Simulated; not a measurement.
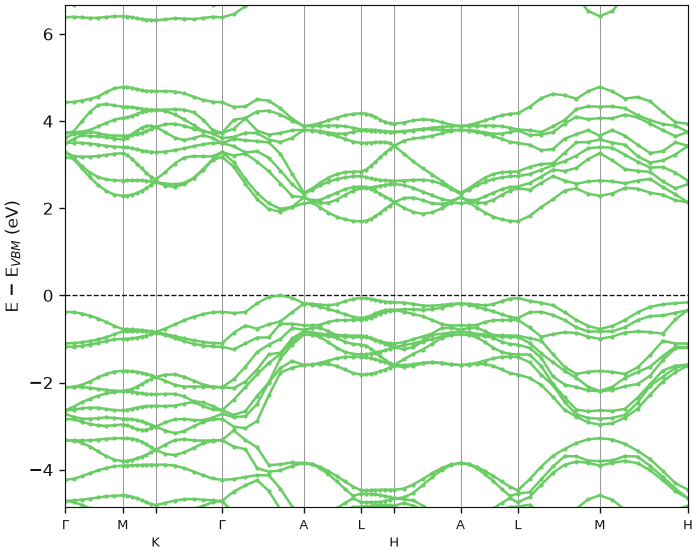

What does this figure show?

Band structure of Se, space group P3_221, 9 atoms in the cell, a structure borrowed from another compound. Method: DFT with r2SCAN, PAW plane waves, no spin polarisation, 6×6×6 k mesh, 500 eV cutoff, Fermi-Dirac smearing of 0.1 eV. Energies are counted from the top of the valence band. The path runs straight from each named point to the next.

The material is gapped. The gap along this path is 1.70 eV, from the valence-band top between Γ and A to the conduction-band bottom at L; the smallest direct gap, at L, is only slightly larger at 1.76 eV. The top valence band spans 0.8 eV and the lowest conduction band 1.5 eV. The direct gaps are 3.55 eV at Γ, 1.76 eV at L and 2.30 eV at A.

The structure was built from a prototype or by substitution, so it need not be a known phase. The atoms aren't at rest in this cell (largest force 2.6 eV/Å), so the relaxed material can differ. The cell is at 12 GPa in this functional.

Run time: the run behind this (9 atoms in its input) took 5.6 min on one thread of Arm Neoverse V2, with a peak memory of 1.6 GiB. The host was shared, so the time is rough. The program was a development build.
